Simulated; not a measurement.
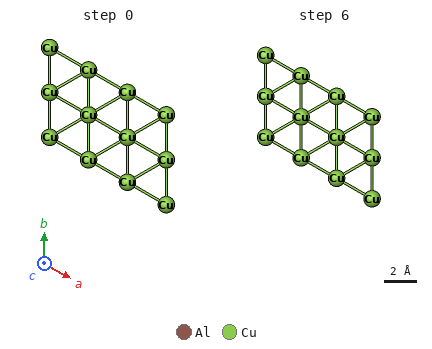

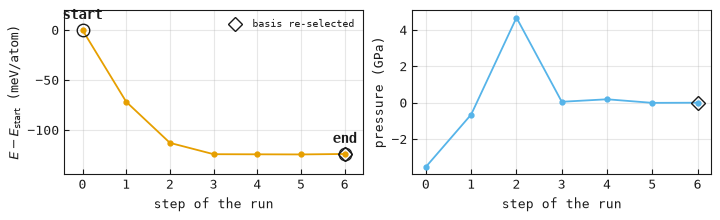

First and last geometry of a relaxation of a crystal of AlCu (a generated structure, set up in P6/mmm) (coarse preliminary run), with the history of the run. The picture is a ball-and-stick view of the cell of the calculation, repeated 3 × 2 × 1 with one cell outlined, seen along the c axis.

Computed with DFT PBE, scalar-relativistic, plane waves, PAW.

Input
```yaml
crystal:
  lattice:
    - [2.8889353, 0.0, 0.0]
    - [-1.44446765, 2.50189136, 0.0]
    - [0.0, 0.0, 4.79463128]
  atoms:
    - { symbol: Al, position: [0.0, 0.0, 0.5] }
    - { symbol: Cu, position: [0.0, 0.0, 0.0] }
basis:
  ecutwfc: 420
kpoints:
  mp_grid: { grid: [6, 6, 4] }
hamiltonian:
  xc: pbe
scf:
  occupations: { method: gaussian, width: 0.1 }
  lower_state_search: "off"
output:
  forces: true
  stress: true
  eigenvalues: true
relax:
  adjacent_minimum: "off"
  f_tol: 0.04
  max_steps: 70
  cell: { stress_tol: 0.4 }
```

Command:
```bash
dft run input.yaml --threads 1 --pin off --max-ram 2560MiB --backend cpu --events-out ev --progress --plain --runs-dir out
```

Did the run converge, and what did it change?

Answer. It converged. No atom moves by more than 0.005 Å relative to the cell. The drawn cell changes as follows: a = b 2.889 → 2.635 Å (−8.8 %), c 4.795 → 5.124 Å (+6.9 %); the volume changes by −11.1 %. Among the contacts that change: Cu2–Cu2 2.889 → 2.635 Å, Al1–Al1 2.889 → 2.635 Å, Al1–Cu2 2.397 → 2.562 Å. The space group stays P6/mmm (No. 191). Over 5 accepted moves (6 points after the start) the energy falls by 124 meV per atom. All forces vanish by symmetry, so only the cell relaxes. The pressure goes from −3.52 to 0.00 GPa. At 1 point the geometry stayed and the basis and grid were re-selected for the new cell (energy shift of 0.5 meV per atom at most each time).

Cost: the PBE cell relaxation behind this (2 atoms in its input) took 3.9 s on one thread of Intel Xeon 6975P-C (Granite Rapids), with a peak memory of 0.34 GiB. The host was shared, so the time is rough. The program was a development build.
